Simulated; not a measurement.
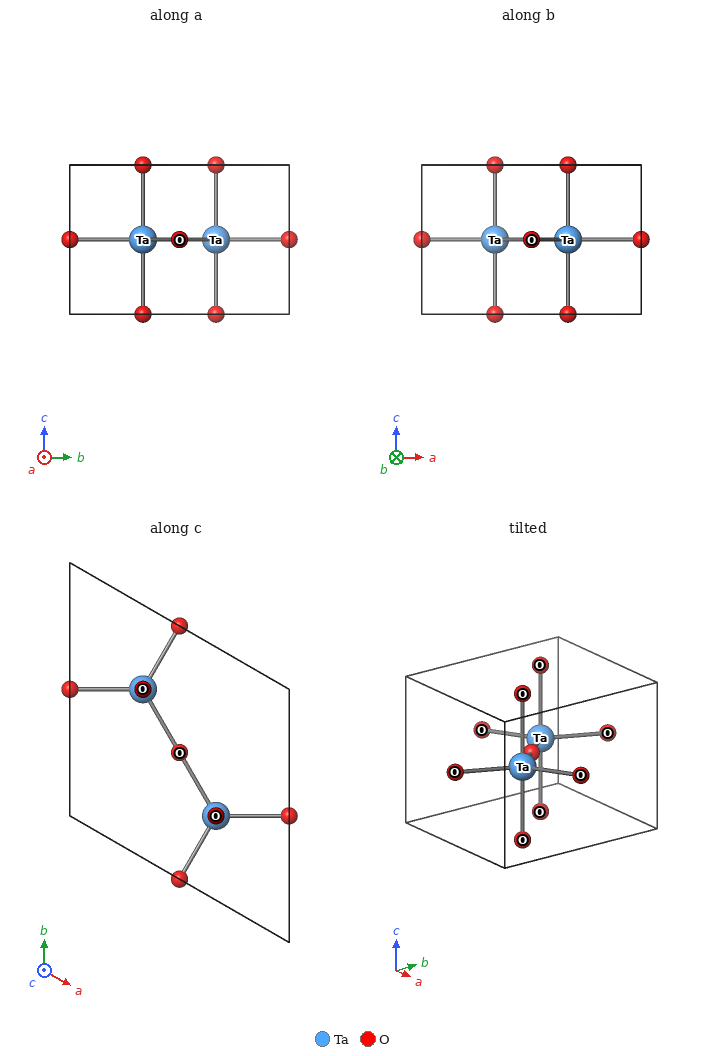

The crystal in a ball-and-stick representation, seen along the a axis, along the b axis, along the c axis and slightly off an axis. The lines enclose the conventional unit cell; boundary atoms appear with their images.

Lattice parameters: a = 6.6194 Å, b = 6.6194 Å, c = 3.9013 Å, α = 90.000°, β = 90.000°, γ = 120.000°.

Question: Give the structure in the form of a CIF with its space group and independent sites.

Answer:
```cif
data_structure
_symmetry_space_group_name_H-M 'P 6/m m m'
_symmetry_Int_Tables_number 191
_cell_length_a 6.6194
_cell_length_b 6.6194
_cell_length_c 3.9013
_cell_angle_alpha 90.000
_cell_angle_beta 90.000
_cell_angle_gamma 120.000
_cell_volume 148.04
loop_
_atom_site_label
_atom_site_type_symbol
_atom_site_symmetry_multiplicity
_atom_site_Wyckoff_symbol
_atom_site_fract_x
_atom_site_fract_y
_atom_site_fract_z
_atom_site_occupancy
Ta1 Ta 2 d 0.3333 0.6667 0.5000 1
O1 O 2 c 0.3333 0.6667 0.0000 1
O2 O 3 g 0.0000 0.5000 0.5000 1
```

The starting point was a structure type filled with these elements by a generator (whether the compound takes this form wasn't checked). Earlier steps of the study may have refined or changed the cell and positions. The program was used for an electronic-structure calculation on it.

Cost: the PBE single point behind this (7 atoms in its input) needed 2.6 s (wall time) on one thread of AMD EPYC 7R43 (Zen 3), with a peak memory of 0.42 GiB. Launch command: `dft run input.yaml --threads 1 --pin off --max-ram 2560MiB --backend cpu --events-out ev --progress --plain --runs-dir out`. The host was shared, and the program was a development build.
